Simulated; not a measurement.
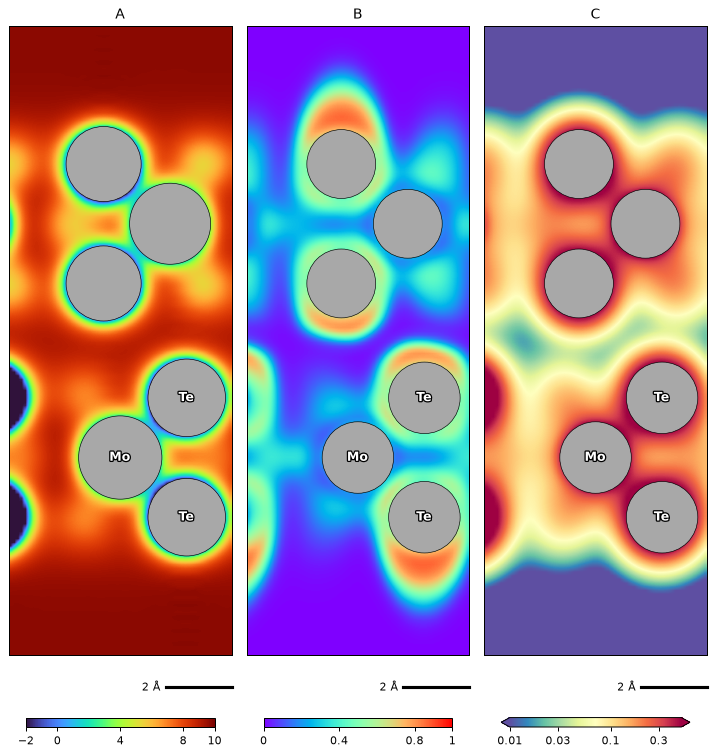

Te₂Mo (slab): 3 fields on the (110) plane of the calculation cell, a cut from vacuum to vacuum, with unlabelled colour scales. Grey discs cover the atomic cores.

A point of a scan over the structure, not its minimum; computed without spin polarisation; PAW files of the earlier set (soft_1).

Theory: DFT PBE+D3(BJ), scalar-relativistic, plane waves, PAW.

Input

```
crystal:
  lattice:
    - [3.5045968316, 0.0, 0.0]
    - [-1.7522984158, 3.0350698862, 0.0]
    - [0.0, 0.0, 24.7664288512]
  atoms:
    - { symbol: Mo, position: [0.0, 0.0, 0.2550471548] }
    - { symbol: Te, position: [0.3333333333, 0.6666666667, 0.3283967372] }
    - { symbol: Te, position: [0.3333333333, 0.6666666667, 0.1816975724] }
    - { symbol: Mo, position: [1.1666666667, 1.6666666667, 0.5422591089] }
    - { symbol: Te, position: [0.8333333333, 1.0, 0.6156086912] }
    - { symbol: Te, position: [0.8333333333, 1.0, 0.4689095265] }
basis:
  ecutwfc: 420
kpoints:
  mp_grid: { grid: [9, 9, 1] }
hamiltonian:
  xc: pbe
  pseudopotentials: { kind: paw, paw: { folder: soft_1 } }
  dispersion: d3bj
scf:
  occupations: { method: gaussian, width: 0.05 }
output:
  forces: true
  eigenvalues: true
  write_density: true
  write_potential: true
  elf: true
  volumetric_format: npy
efield:
  axis: 3
  dipole_correction: true
  ramp_width: 0.04
```

Launched as:

```sh
dft run input.yaml --threads 2 --pin off --max-ram 6144MiB --backend cpu --events-out ev --progress --plain --runs-dir out
```

Which field does each panel show? The fields are: electron localisation function, electrostatic potential energy of an electron and valence pseudo-density.

Panel A: electrostatic potential energy of an electron (low next to the atoms, rising into the space between them). Panel B: electron localisation function. Panel C: valence pseudo-density. From the grid: Te–Mo (2.72 Å): ρ is about 0.45 e/Å³ halfway; the ELF is about 0.55 at the midpoint.
